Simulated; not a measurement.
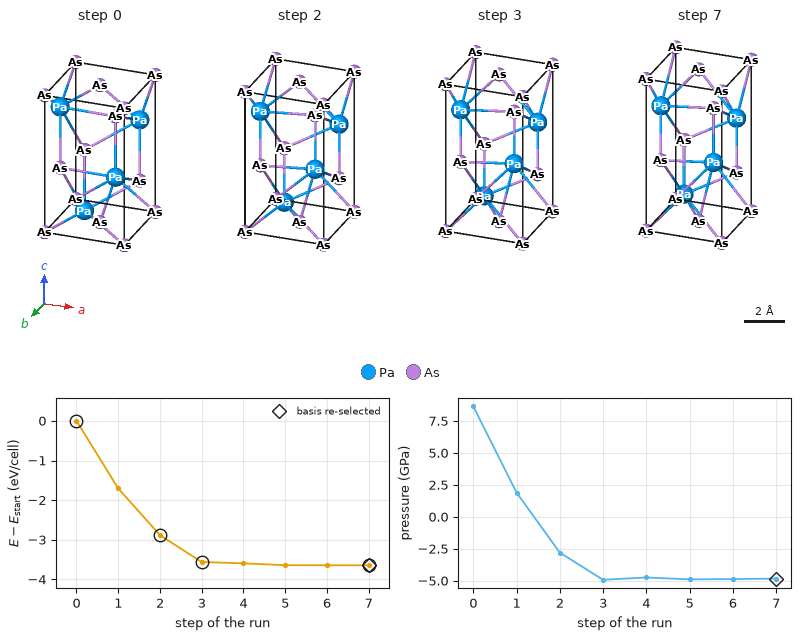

Frames of a relaxation of solid PaAs$_{2}$ (built on the UAs2 type) (coarse preliminary run), marked on the history of the run. A ball-and-stick model of the cell of the calculation, seen from a free direction.

Theory: DFT PBE, scalar-relativistic, plane waves, PAW. Set-up: plane-wave cutoff 420 eV; k-point mesh 4 × 4 × 4; occupations gaussian; smearing width 0.05 eV; collinear spin; cell relaxed at fixed volume; force threshold 0.04 eV/Å; at most 40 steps.

Q: Describe the path.

A: The energy falls by 3.645 eV per cell of the calculation in 6 accepted moves (7 points after the start). The largest force component goes from 5.4 to 0.016 eV/Å. Pressure: 8.64 GPa at the start and −4.83 GPa at the end. At 1 point the geometry stayed and the basis and grid were re-selected for the new cell (energy shift of 2.4 meV per cell of the calculation at most each time). The largest moves relative to the cell, 0.63 Å, are those of Pa atoms. By element the largest moves are Pa 0.63 Å, As 0.08 Å. The drawn cell changes at constant volume: a = b 4.280 → 4.068 Å (−5.0 %), c 7.545 → 8.352 Å (+10.7 %). Among the contacts that change: As–Pa 2.644 → 3.106 Å, As–Pa 3.349 → 2.996 Å, As–Pa 3.217 → 2.951 Å. Bond angles that change, for instance: Pa–As–Pa 108.1° → 81.8°, Pa–As–Pa 110.2° → 124.8°, Pa–As–Pa 140.4° → 154.2°. The space group stays P4/nmm (No. 129). The program noted that the starting moments weren't kept. The run may lie on a higher electronic state than the lowest, so the end point isn't shown to be the ground-state structure. Energy changes below include the shifts from bases selected anew. From step 0 to 2: Pa atoms move most (0.40 Å), energy −2.885 eV per cell of the calculation. From step 2 to 3: Pa atoms move most (0.21 Å), energy −0.675 eV per cell of the calculation. From step 3 to 7: As atoms move most (0.02 Å), energy −84.8 meV per cell of the calculation.

Timing: the PBE fixed-volume relaxation behind this (6 atoms in its input) took 50 s of wall time on 4 threads of Arm Neoverse V2, with a peak memory of 0.69 GiB. Command: `dft run input.yaml --threads 4 --pin off --max-ram 8192MiB --backend cpu --events-out ev --progress --plain --runs-dir out`. The host was shared, and the program was a development build.
